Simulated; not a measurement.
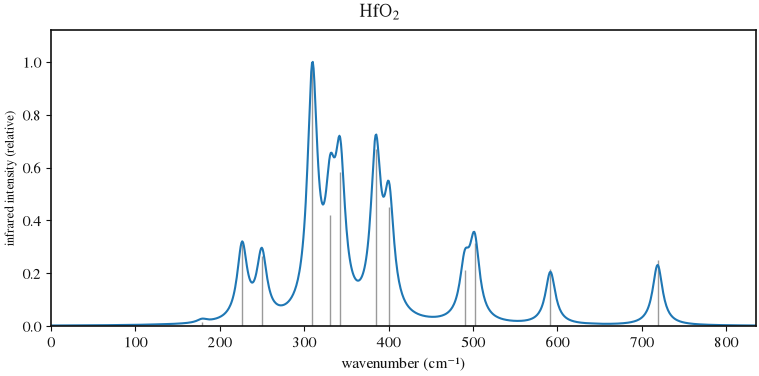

The figure shows the infrared spectrum of the zone-centre phonons for HfO₂, space group P2_1/c (No. 14) (cell built by us, not taken from a database). Lines are broadened by Lorentzians of 14 cm⁻¹ full width; the spectrum is scaled to its strongest line. These are zero-field (TO) frequencies; inactive modes don't show.

Starting cell:
```xyz
12
Lattice="5.0961 0.0000 -0.0024 0.0000 5.1766 0.0000 -0.8789 0.0000 5.1978" Properties=species:S:1:pos:R:3 pbc="T T T"
Hf    0.7899    2.3658    3.6802
Hf    2.9879    4.9541    4.1140
Hf    3.4273    2.8108    1.5152
Hf    1.2293    0.2225    1.0814
O     1.4176    3.8403    5.0925
O     2.3601    1.2519    2.7018
O     2.7996    1.3364    0.1029
O     1.8571    3.9247    2.4936
O     0.0624    1.7448    1.7730
O     4.5942    4.3331    0.8236
O     4.1548    3.4318    3.4225
O    -0.3770    0.8435    4.3718
```

Method: perturbation theory at the zone centre of a relaxed insulator, optical modes (intensities summed over a level), dielectric tensors and Born charges, a negative frequency is imaginary, spin-unpolarised plane waves. Level: PBEsol.

periodic directions 3; potentials PAW; wave cutoff 420 eV; k mesh 4×4×4.

> Which are the strongest infrared lines?

The strongest infrared line is at 309.8 cm⁻¹, followed by 384.9 (67 % of it), 342.6 (58 % of it) and 400.5 (45 % of it).

Caveats: empty bands loosely converged; reference bands not vouched for.

The computed values:

```tsv
frequency (cm⁻¹)	infrared ((debye/Å)²/amu)
115.7	0
127.0	0
129.6	0.037
130.2	0
143.6	0
163.0	0
179.1	0.879
226.5	19.5
238.3	0
246.0	0.278
249.6	0
249.9	16.8
309.8	63
323.9	0
325.4	0
331.0	26.6
342.6	36.7
376.1	0
384.9	42.3
390.7	0
400.5	28.5
482.4	0
490.3	13.4
500.9	0
501.9	19.9
537.7	0
557.0	0
591.7	13.6
616.9	0
641.1	0.042
652.1	0
718.7	15.6
755.9	0
```

The PBEsol phonon run behind this took 77 s of wall time on one NVIDIA H100 GPU, with 2 threads of AMD EPYC 7R13 (Zen 3). The host was shared, so the time is rough. The program was a development build.
